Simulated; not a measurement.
**NiP: density, localisation and related maps**

```yaml
crystal:
  lattice:
    - [0.00000, 2.49871, 2.49871]
    - [2.49871, 0.00000, 2.49871]
    - [4.99741, 4.99741, 0.00000]
  atoms:
    - { symbol: Ni, position: [0.00000, 0.00000, 0.00000] }
    - { symbol: P, position: [0.25000, 0.25000, 0.12500] }
    - { symbol: Ni, position: [0.00000, 0.00000, 0.50000] }
    - { symbol: P, position: [0.25000, 0.25000, 0.62500] }
```

Space group F-43m (the run itself found R3m); started from the zincblende prototype, which need not be the ambient phase; the program warned that a starting moment wasn't kept; spin-polarised, but the moments vanished.

All numbers below come from DFT r2SCAN, scalar-relativistic, plane waves, PAW.

In a PAW calculation such maps are meaningful between the atoms, not at the nuclei.

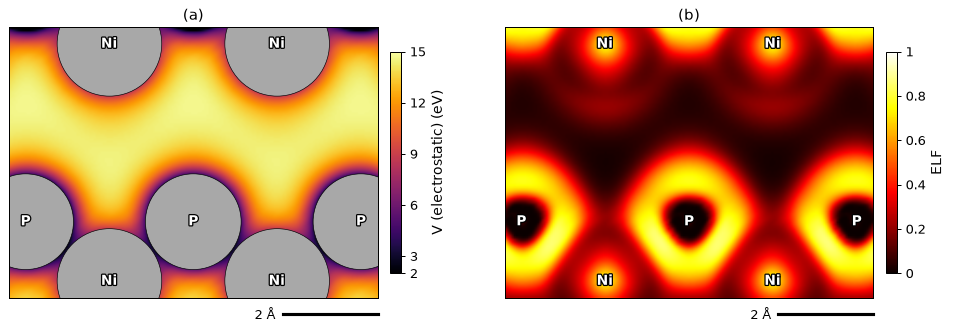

Figure 1. (a) electrostatic potential energy of an electron; (b) ELF on the (11̄0) plane of the calculation cell. Grey discs cover the atomic cores in the potential map.

**Read the bonding off the picture.**

The section cuts through Ni and P sites.
Ni–P (2.16 Å): the ELF peaks at about 0.85 in the valence shell of P, 0.8 Å from its nucleus, and is about 0.55 at the midpoint.
The features right at Ni lie inside the PAW spheres, where the map follows smoothed inner orbitals and isn't to be read closely.
Outside the cores the potential energy rises away from the atoms and is highest about 2.2 Å from the nearest atoms; its zero is arbitrary.

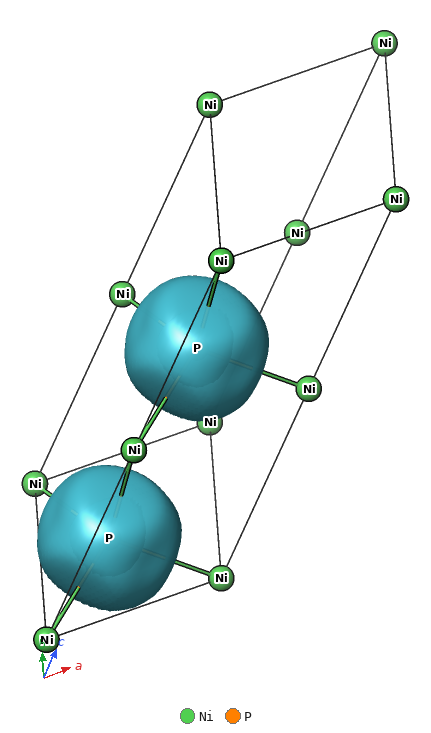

Figure 2. Isosurface of the ELF at 0.6 (cyan), seen at an oblique angle. Core shells and regions of very low density are left out. Sticks mark near contacts.

**Where are the electrons localised?**

The surface consists of two regions wrapped around P (the valence shell of each), counted in one cell of 4 atoms. Regions shared between cells count once.

**Does the calculation give a band gap?**

It is metallic or semimetallic at this level of theory: no gap opens.

The r2SCAN single point behind this (4 atoms in its input) needed 2.3 min on 2 threads of Arm Neoverse V2, with a peak memory of 0.76 GiB. The command was `dft run input.yaml --threads 2 --pin off --max-ram 2662MiB --backend cpu --events-out ev --progress --plain --runs-dir out`. The host was shared, so the time is rough. The program was a development build.
